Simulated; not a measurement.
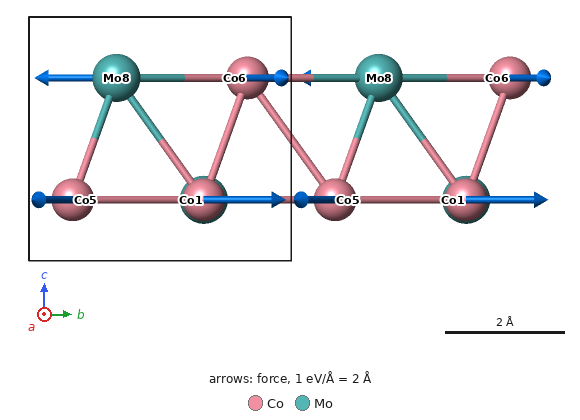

Starting geometry of a crystal of Co₃Mo (a generated structure, set up in P6_3/mmc) with the computed forces as blue arrows. Style: ball-and-stick. Shown: the cell of the calculation, reduced to other axes, repeated 1 × 2 × 1 with one cell outlined, along the a axis. Lengths and directions refer to the drawn axes.

Computed with DFT, PAW plane waves, PBE. Settings: plane-wave cutoff 420 eV; k-point mesh 4 × 4 × 5; occupations fermi dirac; smearing width 0.1 eV; no spin polarisation; cell and atoms relaxed; at most 40 steps.

What follows when this structure is relaxed?

It isn't relaxed: the largest force vector, on Co atoms, is 0.70 eV/Å. The atoms end up moving mostly along the starting forces (cosine between the two patterns 1.00). The largest moves relative to the cell, 0.046 Å, are those of Co atoms. Mo stays in place. The volume changes by −1.8 %, with a = b 5.122 → 5.102 Å (−0.4 %), c 4.121 → 4.078 Å (−1.1 %). Among the contacts that change: Co–Co 2.566 → 2.477 Å, Co–Co 2.556 → 2.626 Å, Co–Co 2.538 → 2.490 Å, Co–Mo 2.561 → 2.551 Å. The space group stays P6_3/mmc (No. 194). The energy falls by 0.123 eV per cell of the calculation in 4 accepted moves (5 points after the start). Largest force component: 0.7 eV/Å at the start, 0.00012 eV/Å at the end. Pressure: −3.84 GPa at the start and −0.02 GPa at the end. The SCF was repeated once at an unchanged geometry on a basis and grid sized afresh for the cell, which shifted the energy by 1.2 meV per cell of the calculation at most.

Time and hardware: the run behind this (8 atoms in its input) needed 21 s of wall time on one thread of Intel Xeon Platinum 8559C (Emerald Rapids), with a peak memory of 0.46 GiB. Command: `dft run input.yaml --threads 1 --pin off --max-ram 2560MiB --backend cpu --events-out ev --progress --plain --runs-dir out`. The host was shared with other jobs. The program was a development build.
